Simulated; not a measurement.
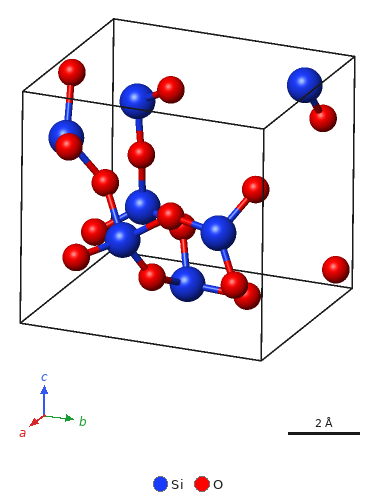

Starting frame of a dynamics run of an amorphous cell of composition SiO$_{2}$ (21 atoms in the cell). It starts from the last geometry of an earlier run, with fresh velocities. The picture is a ball-and-stick view of the simulation cell, seen slightly off an axis. Bonds to atoms that aren't drawn are left out.

Theory: DFT PBE, scalar-relativistic, plane waves, PAW.

Input
```yaml
crystal:
  lattice:
    - [6.642891, -0.307238, -0.095395]
    - [-0.307238, 7.197971, -0.165823]
    - [-0.095395, -0.165823, 6.936323]
  atoms:
    - { symbol: Si, position: [0.6526913143, 0.2906324694, 0.2975561007] }
    - { symbol: Si, position: [0.305743485, 0.4319841295, 0.0215580779] }
    - { symbol: Si, position: [0.7467828989, 0.7224361806, 0.4265795308] }
    - { symbol: Si, position: [0.0932284357, 0.1368310647, 0.6954729073] }
    - { symbol: Si, position: [0.6057763564, 0.0354601312, 0.6823599474] }
    - { symbol: Si, position: [0.0787801549, 0.1583921435, 0.2389378821] }
    - { symbol: Si, position: [0.264887591, 0.8932414737, 0.9418748251] }
    - { symbol: O, position: [0.110208804, 0.9128131241, 0.7533577731] }
    - { symbol: O, position: [0.2122542843, 0.3191684401, 0.8120372327] }
    - { symbol: O, position: [0.8151734352, 0.8164705826, 0.2395608886] }
    - { symbol: O, position: [0.3236659359, 0.6861397211, 0.0166051897] }
    - { symbol: O, position: [0.1830308988, 0.9995664981, 0.1374463331] }
    - { symbol: O, position: [0.5451192578, 0.1761555942, 0.4916572315] }
    - { symbol: O, position: [0.8375072332, 0.1329660387, 0.7314840837] }
    - { symbol: O, position: [0.1103741831, 0.1618725126, 0.4743563354] }
    - { symbol: O, position: [0.5460827204, 0.3744390035, 0.1172311036] }
    - { symbol: O, position: [0.1836612084, 0.3621548341, 0.2185543127] }
    - { symbol: O, position: [0.6131896115, 0.8248221486, 0.5896966446] }
    - { symbol: O, position: [0.837041809, 0.1681717838, 0.2599244729] }
    - { symbol: O, position: [0.4825926999, 0.0095537505, 0.9209302714] }
    - { symbol: O, position: [0.6853110518, 0.5008776939, 0.4445964436] }
  symmetry: { detect: false }
basis:
  ecutwfc: 420
  xc_grid: 1
kpoints:
  mp_grid: { grid: [1, 1, 1], shift: [0.25, 0.25, 0.25] }
hamiltonian:
  xc: pbe
scf:
  occupations: { method: fermi_dirac, width: 0.05 }
  lower_state_search: "off"
  convergence: { dr2_threshold: 1.0e-05 }
output:
  forces: true
  stress: true
md:
  timestep: 2.0
  n_steps: 250
  ensemble: nvt_langevin
  friction: 0.03
  temperature: 300.0
  initial_velocities: maxwell_boltzmann
  seed: 5018
```

Launched with:
```bash
dft run input.yaml --threads 2 --pin off --max-ram 5120MiB --backend cpu --events-out ev --progress --plain --runs-dir out
```

What does the trajectory do?

The mean temperature in the second half is 279 K (standard deviation 53 K). The potential energy still changes at the end, so equilibrium isn't shown. The potential energy in the second half lies on average 173 meV per atom below the first frame. The first frame is far from relaxed (forces up to 4.9 eV/Å), so much of the motion is the structure settling. The mean pressure there is −5.1 GPa. In the second half of the run the atoms are, in the root-mean-square, this far from where they began (common drift taken out): O 0.33 Å, Si 0.21 Å. Against the typical shortest distance between atoms in the first frame, about 1.6 Å these are wide excursions, but the first-neighbour bonds of the start all hold: the network flexes, or its layers or units shift against each other, without breaking.

Along the run (each row but the first and the last is the mean over the interval that it begins):

| time (fs) | potential energy (meV/atom) | T (K) | p (GPa) |
| --- | --- | --- | --- |
| 0.0 | 0.0 | 286 | -4.9 |
| 62.0 | -158.1 | 436 | -4.9 |
| 124.0 | -171.2 | 306 | -6.0 |
| 186.0 | -178.6 | 264 | -5.5 |
| 248.0 | -177.6 | 252 | -5.1 |
| 310.0 | -177.9 | 233 | -4.7 |
| 372.0 | -170.0 | 298 | -5.0 |
| 434.0 | -168.7 | 326 | -5.6 |
| 496.0 | -171.6 | 328 | -6.6 |

The paths of the atoms:

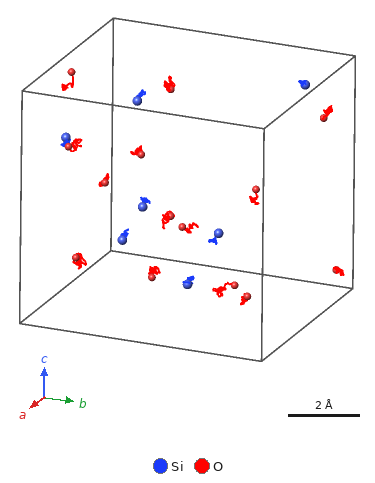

Limits of the set-up: the periodic images lie only 6.7 Å apart, so the values are limited by the cell's size.

The run took 3.8 min on 2 threads of Arm Neoverse V2, on a shared host, peak memory 0.43 GiB.
